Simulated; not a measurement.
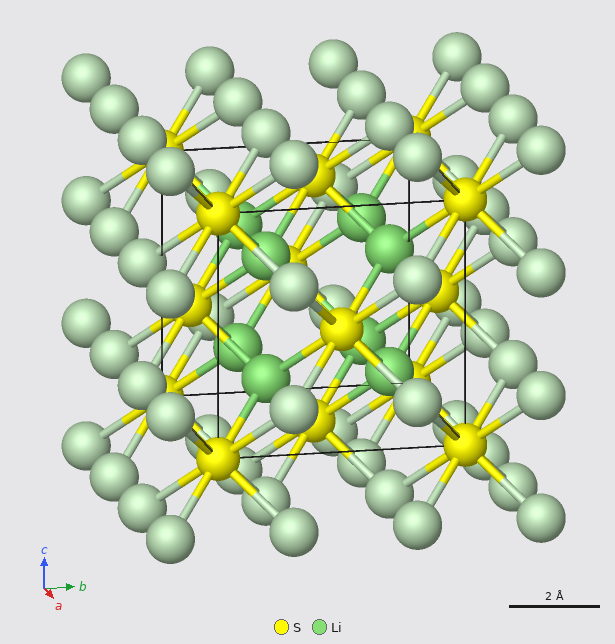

Ball-and-stick drawing of the structure, looking slightly off an axis. Lines trace the edges of the conventional unit cell. Every bond is drawn to its end, so some atoms lie outside the box, in fainter colours.

Li2S, antifluorite, space group Fm-3m (No. 225), a = 5.691 Å, b = 5.691 Å, c = 5.691 Å, α = 90.00°, β = 90.00°, γ = 90.00°. Source of the structure: a structure type filled with these elements by a generator (whether the compound takes this form wasn't checked). Earlier steps of the study, as a rule a relaxation of our own, may have changed the cell and positions, so they can lie some per cent off the listed ones. An electronic-structure calculation with the program was run on it.

This one geometry was computed with an electronic-structure code (DFT, plane waves, PAW) at four levels of theory: r2SCAN, PBE0, PBE and HSE06. It was relaxed beforehand with r2SCAN.

Q: How does the band gap change with the level of theory?

A: PBE: a gap of 3.39 eV, indirect; r2SCAN: a gap of 3.87 eV, indirect; HSE06: a gap of 4.34 eV, indirect; PBE0: a gap of 5.03 eV, indirect.

Q: Collect the results in a table.

A:
| level | cutoff (eV) | k-mesh of the run's cell | gap (eV) | pressure (GPa) |
| --- | --- | --- | --- | --- |
| r2SCAN | 500 | 8×8×8 | 3.87 | 0.0 |
| PBE0 | 420 | 6×6×6 | 5.03 | -0.4 |
| PBE | 420 | 8×8×8 | 3.39 | 0.3 |
| HSE06 | 420 | 6×6×6 | 4.34 | -0.4 |

Gaps are taken on the k-mesh, the band path or extra points of each run.

Wall-clock times with 3 atoms in the input: PBE band structure, 0.77 s; r2SCAN single point, 1.3 s; HSE06 single point, 31 s; PBE0 single point, 31 s. They ran on 2 threads of Arm Neoverse V2. Launch command: `dft run input.yaml --threads 2 --pin off --max-ram 2211MiB --backend cpu --events-out ev --progress --plain --runs-dir out`. Each time covers all that its run computed. The hosts were shared, so the times are rough. The program was a development build.
